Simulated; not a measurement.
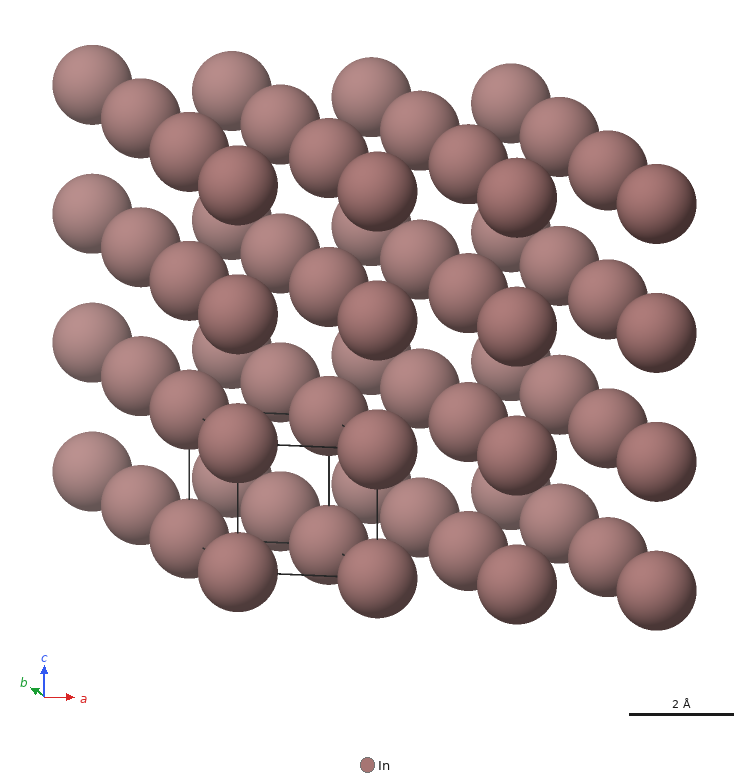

Fig. 1: The starting structure (spheres-only view of the cell of the calculation, repeated 3 × 3 × 3, seen slightly off an axis).

In: geometry relaxation

The run: geometry relaxation of In (P6/mmm, 1 atom in the cell). Method and program: DFT, PBE, PAW with the program's default frozen-core files, scalar-relativistic, no spin polarisation.

The structure was built on a prototype by a generator; it need not be a known phase. Its volume is 0.61 times that of the source entry. It belongs to a series of runs on one base structure; here: simple_hexagonal relaxed under pressure, PAW files.

Output:
```
Engine: dft, aarch64-unknown-linux-gnu
Pseudopotentials: kind: paw
Pseudopotential: In, paw, valence charge 13, recommended cutoff 420 eV (normal), In.paw
Functional definition: PBE
  parameter kappa = 0.804
  parameter beta = 0.06672455060314922
  exchange = pbe_x(kappa = kappa, mu = beta*pi^2/3)
  correlation = pbe_c(beta = beta)
Crystal: 1 atoms, lattice volume = 16.903 Å³
Basis set: ecut = 420 eV, 327 PW (Γ), exchange–correlation on 40×40×36 points (8 copies of the dense FFT grid, shifted against one another)
Bands: 11, of which v1, the nominal top of the filled ones, is band 7 counted from 1 (6 counted from 0)
Symmetry: 24 space group operations
Space group: P6/mmm (ITA 191), of the structure as read, at distance tolerance 2.6e-5 Å
k-points: 240 of 3840
Non-local potential: In, projectors of the file, l = 0: 2, l = 1: 2, l = 2: 2, l = 3: 2
PAW form: soft (Blöchl's): semilocal exchange-correlation on the pseudo side does not see the compensation charge
PAW one-centre angular grid: In, 590 points (default); XC on 64 Gauss nodes
Initial density: superposition of atomic densities (neutral atoms: chi_scale 0, normalization atom), corrected by the library's trained network
Initial wavefunctions: pseudopotential atomic-orbital guess
Functional: x = pbe(κ = 0.804, μ = 0.2195149727645171), c = pbe(β = 0.06672455060314922)
SCF iter   1: F=—  HF=-5596.384570 eV  |F-HF|=—  |Δ(HF+E_count)|=         —  Δρ=4.06e-3  dr2=1.90e-3  ethr=1.77e-3  ⟨swp⟩=5.9  Hψ=16840  notcnv=0
preconditioner: auto → none  [metal: Δε(μ)=0.073 eV  Ē_g=23.160 eV  σ=0.050 eV  W_gap=0.33  n_scr=2 (ndim 8)  ℏωp=32.6 eV  f_vac=0.000  D(μ)=0.33/eV (n_scr^D=0)  sad-step TF]
SCF iter   2: F=—  HF=-5596.383717 eV  |F-HF|=—  |Δ(HF+E_count)|=   8.53e-4  Δρ=1.36e-3  dr2=2.74e-4  ethr=1.47e-5  ⟨swp⟩=2.4  Hψ=5611  notcnv=0  defer=2
SCF iter   3: F=—  HF=-5596.383556 eV  |F-HF|=—  |Δ(HF+E_count)|=   1.61e-4  Δρ=4.00e-4  dr2=2.64e-5  ethr=2.11e-6  ⟨swp⟩=1.2  Hψ=2729  notcnv=0  defer=2
SCF iter   4: F=—  HF=-5596.383546 eV  |F-HF|=—  |Δ(HF+E_count)|=   1.05e-5  Δρ=7.40e-5  dr2=5.17e-7  ethr=2.03e-7  ⟨swp⟩=2.2  Hψ=3975  notcnv=0  defer=2
iter 5 did not close the SCF: its close was put off for the readings that it lacked (scf_convergence_deferred on its scf_iter line)
SCF iter   5: F=-5596.383546 eV  HF=-5596.383546 eV  |F-HF|=5.48e-8  |Δ(HF+E_count)|=   8.31e-8  Δρ=2.46e-5  dr2=6.39e-8  ethr=3.98e-9  ⟨swp⟩=2.2  Hψ=4024  notcnv=0  defer=2
SCF iter   6: F=-5596.383546 eV  HF=-5596.383546 eV  |F-HF|=1.03e-9  |Δ(HF+E_count)|=   2.51e-8  Δρ=3.09e-6  dr2=1.07e-9  ethr=4.91e-10  ⟨swp⟩=4.1  Hψ=10884  notcnv=0
SCF 1 converged in 6 iterations: F = -5596.383546 eV  dr2 = 1.07e-9
  greatest PAW one-centre occupation: 0.980 electrons in one spin orbital (limit 2), on the In atom at site 0 (counted from 0), in its partial waves of l = 2
relax step   1: F+E_penalty+E_count = -5596.38354579 eV  Δ(F+E_penalty+E_count) = +0.000e0 eV  max|allowed force component| = 0.000e0 eV/Å  Δτ_max = 0.0000 Å  P = +67.478 GPa  Ω = 16.903 Å³  (6 SCF iters, dr2 threshold 1.00e-7 eV, accepted)
Crystal: 1 atoms, lattice volume = 17.070 Å³
Initial density: handed on by an earlier stage of this run
Initial wavefunctions: those handed on with the density
iter 1 solved again at ethr=5.45e-6 eV; its pass at ethr=3.10e-3 eV (dr2=7.08e-4 eV) is discarded
SCF iter   1: F=—  HF=-5596.452898 eV  |F-HF|=—  |Δ(HF+E_count)|=         —  Δρ=2.00e-3  dr2=7.45e-4  ethr=5.45e-6  ⟨swp⟩=2.0  Hψ=23729  notcnv=0
preconditioner: auto → none  [metal: Δε(μ)=0.039 eV  Ē_g=23.027 eV  σ=0.050 eV  W_gap=0.19  n_scr=2 (ndim 8)  ℏωp=32.4 eV  f_vac=0.000  D(μ)=0.44/eV (n_scr^D=0)]
SCF iter   2: F=—  HF=-5596.452720 eV  |F-HF|=—  |Δ(HF+E_count)|=   1.78e-4  Δρ=7.79e-4  dr2=8.30e-5  ethr=5.45e-6  ⟨swp⟩=1.0  Hψ=2656  notcnv=0
SCF iter   3: F=—  HF=-5596.452715 eV  |F-HF|=—  |Δ(HF+E_count)|=   4.95e-6  Δρ=1.62e-4  dr2=1.76e-6  ethr=6.39e-7  ⟨swp⟩=2.0  Hψ=4044  notcnv=0
SCF iter   4: F=—  HF=-5596.452716 eV  |F-HF|=—  |Δ(HF+E_count)|=   5.01e-7  Δρ=4.15e-5  dr2=1.00e-7  ethr=7.69e-10  ⟨swp⟩=6.9  Hψ=13772  notcnv=0
SCF iter   5: F=-5596.452716 eV  HF=-5596.452716 eV  |F-HF|=6.91e-11  |Δ(HF+E_count)|=   5.91e-8  Δρ=2.77e-6  dr2=6.02e-10  ethr=7.69e-10  ⟨swp⟩=4.6  Hψ=9956  notcnv=0
SCF 2 converged in 5 iterations: F = -5596.452716 eV  dr2 = 6.02e-10
relax step   2: F+E_penalty+E_count = -5596.45271588 eV  Δ(F+E_penalty+E_count) = -6.917e-2 eV  max|allowed force component| = 0.000e0 eV/Å  Δτ_max = 0.0000 Å  P = +64.333 GPa  Ω = 17.070 Å³  energy of the carried Pulay correction = -1.440e-4 eV  (5 SCF iters, dr2 threshold 1.00e-7 eV, accepted)
Crystal: 1 atoms, lattice volume = 16.979 Å³
iter 1 solved again at ethr=1.12e-6 eV; its pass at ethr=3.10e-3 eV (dr2=1.46e-4 eV) is discarded
SCF iter   1: F=—  HF=-5596.421560 eV  |F-HF|=—  |Δ(HF+E_count)|=         —  Δρ=8.71e-4  dr2=1.31e-4  ethr=1.12e-6  ⟨swp⟩=2.4  Hψ=22740  notcnv=0
preconditioner: auto → none  [metal: Δε(μ)=0.021 eV  Ē_g=23.067 eV  σ=0.050 eV  W_gap=0.10  n_scr=2 (ndim 8)  ℏωp=32.5 eV  f_vac=0.000  D(μ)=0.38/eV (n_scr^D=0)]
SCF iter   2: F=—  HF=-5596.421532 eV  |F-HF|=—  |Δ(HF+E_count)|=   2.84e-5  Δρ=3.49e-4  dr2=1.57e-5  ethr=1.01e-6  ⟨swp⟩=1.0  Hψ=2640  notcnv=0
SCF iter   3: F=—  HF=-5596.421530 eV  |F-HF|=—  |Δ(HF+E_count)|=   2.04e-6  Δρ=6.87e-5  dr2=2.99e-7  ethr=1.21e-7  ⟨swp⟩=2.2  Hψ=4161  notcnv=0
SCF iter   4: F=-5596.421530 eV  HF=-5596.421530 eV  |F-HF|=1.79e-9  |Δ(HF+E_count)|=   9.86e-8  Δρ=1.72e-5  dr2=1.91e-8  ethr=7.69e-10  ⟨swp⟩=5.9  Hψ=12917  notcnv=0
SCF 3 converged in 4 iterations: F = -5596.421530 eV  dr2 = 1.91e-8
relax step   3: F+E_penalty+E_count = -5596.42153005 eV  Δ(F+E_penalty+E_count) = +3.119e-2 eV  max|allowed force component| = 0.000e0 eV/Å  Δτ_max = 0.0000 Å  P = +65.890 GPa  Ω = 16.979 Å³  energy of the carried Pulay correction = -6.809e-5 eV  (4 SCF iters, dr2 threshold 1.00e-7 eV, accepted)
iter 1 solved again at ethr=1.78e-8 eV; its pass at ethr=3.10e-3 eV (dr2=2.31e-6 eV) is discarded
SCF iter   1: F=—  HF=-5596.421819 eV  |F-HF|=—  |Δ(HF+E_count)|=         —  Δρ=1.52e-4  dr2=3.83e-6  ethr=1.78e-8  ⟨swp⟩=3.0  Hψ=22260  notcnv=0
preconditioner: auto → none  [metal: Δε(μ)=0.038 eV  Ē_g=23.070 eV  σ=0.050 eV  W_gap=0.19  n_scr=2 (ndim 8)  ℏωp=32.5 eV  f_vac=0.000  D(μ)=0.36/eV (n_scr^D=0)]
SCF iter   2: F=—  HF=-5596.421819 eV  |F-HF|=—  |Δ(HF+E_count)|=   6.45e-7  Δρ=6.55e-5  dr2=5.10e-7  ethr=1.78e-8  ⟨swp⟩=1.6  Hψ=3121  notcnv=0
SCF iter   3: F=-5596.421819 eV  HF=-5596.421819 eV  |F-HF|=3.70e-9  |Δ(HF+E_count)|=   2.26e-8  Δρ=1.02e-5  dr2=5.44e-9  ethr=7.69e-10  ⟨swp⟩=5.2  Hψ=12269  notcnv=0
SCF 4 converged in 3 iterations: F = -5596.421819 eV  dr2 = 5.44e-9
relax step   4: F+E_penalty+E_count = -5596.42181877 eV  Δ(F+E_penalty+E_count) = -2.887e-4 eV  max|allowed force component| = 0.000e0 eV/Å  Δτ_max = 0.0000 Å  P = +65.888 GPa  Ω = 16.979 Å³  energy of the carried Pulay correction = -6.668e-5 eV  (3 SCF iters, dr2 threshold 1.00e-7 eV, accepted)
Crystal: 1 atoms, lattice volume = 16.973 Å³
iter 1 solved again at ethr=3.70e-10 eV; its pass at ethr=3.10e-3 eV (dr2=4.82e-8 eV) is discarded
SCF iter   1: F=—  HF=-5596.419273 eV  |F-HF|=—  |Δ(HF+E_count)|=         —  Δρ=1.94e-5  dr2=5.60e-8  ethr=3.70e-10  ⟨swp⟩=3.6  Hψ=22164  notcnv=0
preconditioner: auto → none  [metal: Δε(μ)=0.036 eV  Ē_g=23.072 eV  σ=0.050 eV  W_gap=0.18  n_scr=2 (ndim 8)  ℏωp=32.5 eV  f_vac=0.000  D(μ)=0.36/eV (n_scr^D=0)]
SCF iter   2: F=-5596.419273 eV  HF=-5596.419273 eV  |F-HF|=2.26e-10  |Δ(HF+E_count)|=   3.31e-8  Δρ=7.84e-6  dr2=4.36e-9  ethr=3.43e-10  ⟨swp⟩=2.4  Hψ=9577  notcnv=0
SCF 5 converged in 2 iterations: F = -5596.419273 eV  dr2 = 4.36e-9
relax step   5: F+E_penalty+E_count = -5596.41927286 eV  Δ(F+E_penalty+E_count) = +2.546e-3 eV  max|allowed force component| = 0.000e0 eV/Å  Δτ_max = 0.0000 Å  P = +65.997 GPa  Ω = 16.973 Å³  energy of the carried Pulay correction = -6.231e-5 eV  (2 SCF iters, dr2 threshold 4.45e-8 eV, accepted)
Initial wavefunctions: pseudopotential atomic-orbital guess (no wavefunctions were taken with the density)
iter 1 solved again at ethr=2.76e-7 eV; its pass at ethr=3.10e-3 eV (dr2=3.58e-5 eV) is discarded
SCF iter   1: F=—  HF=-5596.419339 eV  |F-HF|=—  |Δ(HF+E_count)|=         —  Δρ=3.52e-5  dr2=3.39e-8  ethr=2.76e-7  ⟨swp⟩=2.6  Hψ=22831  notcnv=0
eigensolver tolerance schedule: the retry pair's looser diagonalisation over-reported the residual by 1056.52 of it (diagonalisation noise at 0.10 of the residual, at the tolerance the schedule requests for it); recorded, not acted on — ethr = c·dr2/N_el stays at c = 1.0e-1
SCF iter   2: F=—  HF=-5596.419338 eV  |F-HF|=—  |Δ(HF+E_count)|=   1.16e-6  Δρ=1.74e-5  dr2=7.36e-9  ethr=2.61e-10  ⟨swp⟩=2.1  Hψ=4230  notcnv=0
SCF iter   3: F=—  HF=-5596.419338 eV  |F-HF|=—  |Δ(HF+E_count)|=   2.08e-8  Δρ=4.12e-6  dr2=7.68e-10  ethr=5.66e-11  ⟨swp⟩=2.3  Hψ=4104  notcnv=0
SCF iter   4: F=—  HF=-5596.419338 eV  |F-HF|=—  |Δ(HF+E_count)|=  9.30e-10  Δρ=4.44e-7  dr2=1.24e-11  ethr=5.91e-12  ⟨swp⟩=2.0  Hψ=4098  notcnv=0
SCF iter   5: F=-5596.419338 eV  HF=-5596.419338 eV  |F-HF|=9.09e-13  |Δ(HF+E_count)|=  9.09e-12  Δρ=1.01e-7  dr2=8.41e-13  ethr=1.00e-12  ⟨swp⟩=5.6  Hψ=11118  notcnv=0
SCF 6 converged in 5 iterations: F = -5596.419338 eV  dr2 = 8.41e-13
relax step   6: F+E_penalty+E_count = -5596.41933763 eV  Δ(F+E_penalty+E_count) = -6.477e-5 eV  max|allowed force component| = 0.000e0 eV/Å  Δτ_max = 0.0000 Å  P = +65.997 GPa  Ω = 16.973 Å³  stress off target by 8.86e-3 GPa  SCF on the basis re-selected at this cell (its energy is not comparable with the rows above)  (5 SCF iters)
```

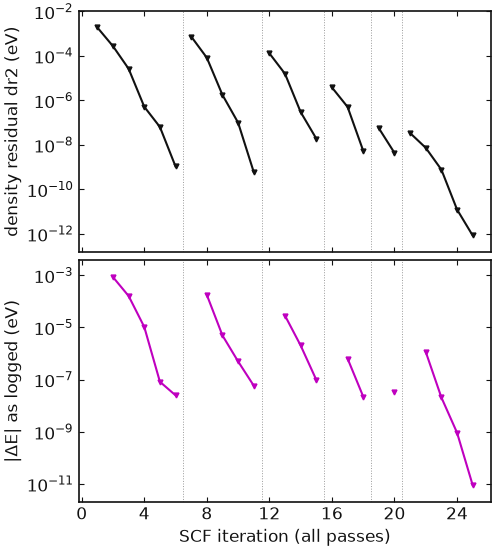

Fig. 2: Convergence of the self-consistent field: density residual dr2 and size of the energy change against the SCF iteration. The dotted lines part the SCF passes of the relaxation: geometry steps, rejected trials and re-solves on a re-selected basis. The 6 passes take 2 to 6 iterations each, 25 in all.

```
basis re-selected at this cell: Δ(F+E_penalty+E_count) = -6.477e-5 eV, ΔP = -0.000 GPa vs the last step (what re-selecting the basis moved, of the pressure what is left beyond the Pulay correction that the steps carried, after the strain that the cell walked since its last selection, with what the two solves' SCF thresholds leave and, on support functions, any second-order correction that the steps lacked; it is no measure of the basis error at this ecutwfc). This SCF's stress stands 8.86e-3 GPa from its target on what of the cell is left free (relax.cell.stress_tol is 3.30e-2 GPa) and its largest allowed force component is 0.00e0 eV/Å (relax.f_tol is 5.00e-3 eV/Å): within both
SCF converged after 5 iterations
Free energy (F): -5596.419338 eV
Harris-Foulkes:  -5596.419338 eV  (|F-HF|=9.09e-13)
Internal energy: -5596.416397 eV  (E = F + TS)
E sigma→0 (E₀):  -5596.417867 eV
Entropy (-TS):   -0.002941 eV (-2.941 meV/atom)
Fermi energy:    17.718214 eV
--- Per-component energies (eV) ---
  E_band       = 61.552477
  E_kinetic    = 250.466851
  E_local      = -823.347701  (includes V_loc(G=0)·N_el)
  E_nonlocal   = 366.588982
  E_hartree    = 336.554110
  E_xc         = -219.764228
  E_vxc        = -105.187288  (∫ρ·V_xc dr)
  E_paw        = -4152.877604  (= ΣΔE_a)
  E_vpaw       = -300.076582  (= ΣTr[D̂ρ^β])
  E_aug_tail   = 0.000026  (compensation charges beyond the density's cutoff)
  E_ewald      = -1354.036833
  E_smearing   = -0.002941  (= −TS)
  E_closure    = 0.000000  (closes the sum)
  Σ components = -5596.419338   (vs F -5596.419338, Δ=0.00e0)
--- Forces (eV/Å), atoms counted from 1 ---
  atom   1  In    -0.00000000     0.00000000     0.00000000
  max |Σ_I F_I| component: 1.44e-32 eV/Å
--- Stress (GPa, compression-positive) ---
       66.000309      -0.000000      -0.000000
       -0.000000      66.000309      -0.000000
       -0.000000      -0.000000      65.991145
  P = ⅓ Tr σ = 65.9973 GPa (659.973 kbar)
--- Band table (eV; the first three rows and the last of 240) ---
  k-point 0: bands = ["1.0117", "2.0185", "2.0185", "3.1493", "3.1493", "4.5737", "26.7894", "30.1881", "31.7678", "31.7678", "31.8499"]
  k-point 1: bands = ["1.0626", "2.0234", "2.0234", "3.1223", "3.1223", "4.6866", "25.5791", "30.2687", "31.9487", "31.9487", "33.0879"]
  k-point 2: bands = ["1.2028", "2.0373", "2.0373", "3.0469", "3.0469", "5.0321", "23.3369", "30.5074", "32.4853", "32.4853", "35.2045"]
  k-point 239: bands = ["1.7322", "1.8769", "2.3317", "2.5728", "3.5135", "18.4914", "19.1622", "20.6313", "22.5986", "23.8697", "24.3634"]
--- Relaxed structure (5 steps of the walk, 5 accepted, 1 SCFs on fresh bases) ---
  F+E_penalty+E_count = -5596.41933763 eV   max|allowed force component| = 0.000e0 eV/Å   (the final SCF, on the basis selected at the relaxed cell)
  cell:  # Å, volume = 16.9732 Å³
    - [2.736144376617076, 2.8737362978909665e-11, -4.6742397538382246e-30]
    - [-1.3680721883334253, 2.369570538557956, -3.8578235409083985e-19]
    - [4.136257459556948e-33, -4.187353064504113e-19, 2.6179133448215923]
  atoms:
    - { symbol: In, position: [0.0, 0.0, 0.0] }
```

Trajectory as extended XYZ (Å, eV, eV/Å), 6 frames, from step=1 to step=6:
```
1
Lattice="2.7485 0.0000 0.0000 -1.3743 2.3803 0.0000 0.0000 0.0000 2.5836" Properties=species:S:1:pos:R:3:forces:R:3 step=1 energy=-5596.38355 pressure_GPa=67.48
In    0.0000    0.0000    0.0000    0.0000   0.0000   0.0000
1
Lattice="2.7246 0.0000 0.0000 -1.3623 2.3596 0.0000 0.0000 0.0000 2.6551" Properties=species:S:1:pos:R:3:forces:R:3 step=2 energy=-5596.45272 pressure_GPa=64.33
In    0.0000    0.0000    0.0000    0.0000   0.0000   0.0000
1
Lattice="2.7342 0.0000 0.0000 -1.3671 2.3679 0.0000 0.0000 0.0000 2.6225" Properties=species:S:1:pos:R:3:forces:R:3 step=3 energy=-5596.42153 pressure_GPa=65.89
In    0.0000    0.0000    0.0000    0.0000   0.0000   0.0000
1
Lattice="2.7366 0.0000 0.0000 -1.3683 2.3700 0.0000 0.0000 0.0000 2.6180" Properties=species:S:1:pos:R:3:forces:R:3 step=4 energy=-5596.42182 pressure_GPa=65.89
In    0.0000    0.0000    0.0000    0.0000   0.0000   0.0000
1
Lattice="2.7361 0.0000 0.0000 -1.3681 2.3696 0.0000 0.0000 0.0000 2.6179" Properties=species:S:1:pos:R:3:forces:R:3 step=5 energy=-5596.41927 pressure_GPa=66.00
In    0.0000    0.0000    0.0000    0.0000   0.0000   0.0000
1
Lattice="2.7361 0.0000 0.0000 -1.3681 2.3696 0.0000 0.0000 0.0000 2.6179" Properties=species:S:1:pos:R:3:forces:R:3 step=6 energy=-5596.41934 pressure_GPa=66.00
In    0.0000    0.0000    0.0000    0.0000   0.0000   0.0000
```

This output came from the following input.

The input:
```yaml
crystal:
  lattice:
    - [2.7485421621, 0.0, 0.0]
    - [-1.3742710811, 2.3803073358, 0.0]
    - [0.0, 0.0, 2.5836296324]
  atoms:
    - { symbol: In, position: [0.0, 0.0, 0.0] }
kpoints:
  mp_grid: { grid: [16, 16, 15] }
scf:
  occupations: { method: fermi_dirac, width: 0.05 }
hamiltonian:
  xc: pbe
  pseudopotentials: { kind: paw }
output:
  forces: true
  stress: true
  eigenvalues: true
relax:
  f_tol: 0.005
  max_steps: 40
  cell: { p_target: 66.0, stress_tol: 0.033 }
```

Command:
```bash
dft run input.yaml --threads 1 --pin off --max-ram 3584MiB --backend cpu --events-out ev --progress --plain --runs-dir out
```

Summary:

```csv
quantity,value
outcome,converged
space group (tolerance 0.01 Å),P6/mmm (191)
electrons treated,13
free energy,−5596.4193 eV
Fermi energy,17.718 eV
pressure,66.00 GPa
final volume,16.97 Å³
largest force (length of the vector) at the end,under 0.001 eV/Å
final cell,"a = 2.736 Å, b = 2.736 Å, c = 2.618 Å, α = 90.00°, β = 90.00°, γ = 120.00°"
hardware,"1 thread of Arm Neoverse V1, 24 GiB of memory available, shared host"
wall time,21 s
peak memory,0.33 GiB
```

Remarks:

The cell was relaxed to the target pressure of the input; what is minimised is then the enthalpy E + pV.
